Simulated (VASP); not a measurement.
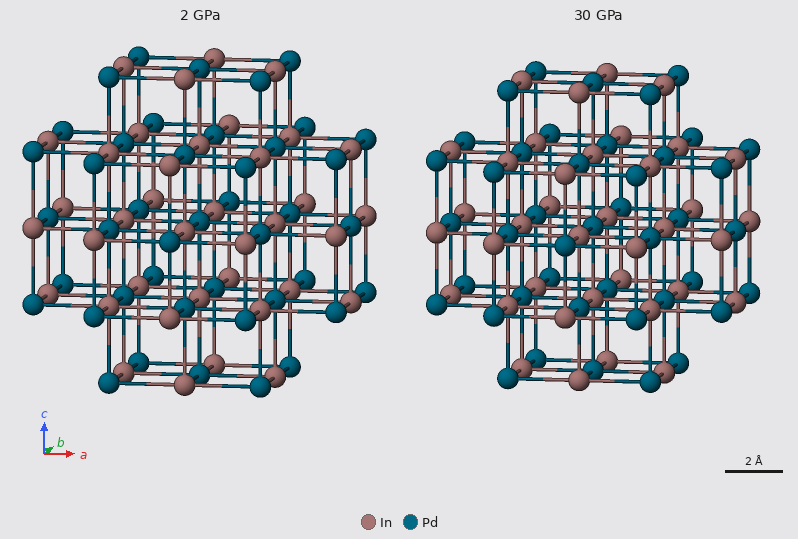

Crystalline InPd (a generated structure, set up in Fm-3m), relaxed (cell and atoms) at several target pressures. The picture shows the first and the last member. A ball-and-stick model of the conventional cell (4 times the calculation's cell), seen slightly off an axis. Lengths and directions refer to the drawn axes.

Computed with VASP 6.6.1: PBE, VASP PAW PBE potentials, recommended. (plane-wave cutoff 600 eV; k-point mesh 8 × 8 × 8; occupations fermi-dirac; smearing width 0.05 eV; no spin polarisation)

```tsv
pressure (GPa)	volume (Å³/atom)	a (Å)
2	20.315	5.457
5	?	?
10	18.938	5.331
20	17.757	5.218
30	16.901	5.133
```

**One row is withheld. What does the calculation give there?**

A parabola through three neighbouring rows (2, 10, 20) gives, with Lagrange weights, (0.5208)(20.315) + (0.5625)(18.938) + (−0.0833)(17.757) = 19.754 Å³/atom. The calculation gives 19.734 Å³/atom (a = 5.405 Å). The estimate is 0.020 Å³/atom too high. From the first member to the last: In–Pd 2.729 → 2.566 Å.

The whole series:

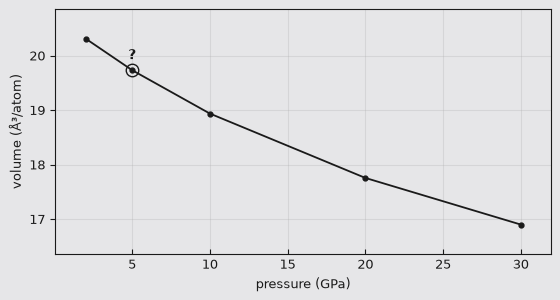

Cost: 5 timed runs behind this (PBE cell relaxation; inputs of 2 atoms) needed 51 s to 2 min of wall time each (median 58 s), on one MPI rank of AMD EPYC 9R45 (Zen 5). Launch command: `mpirun -np 1 vasp_std > vasp.out`. The hosts were shared with other jobs.
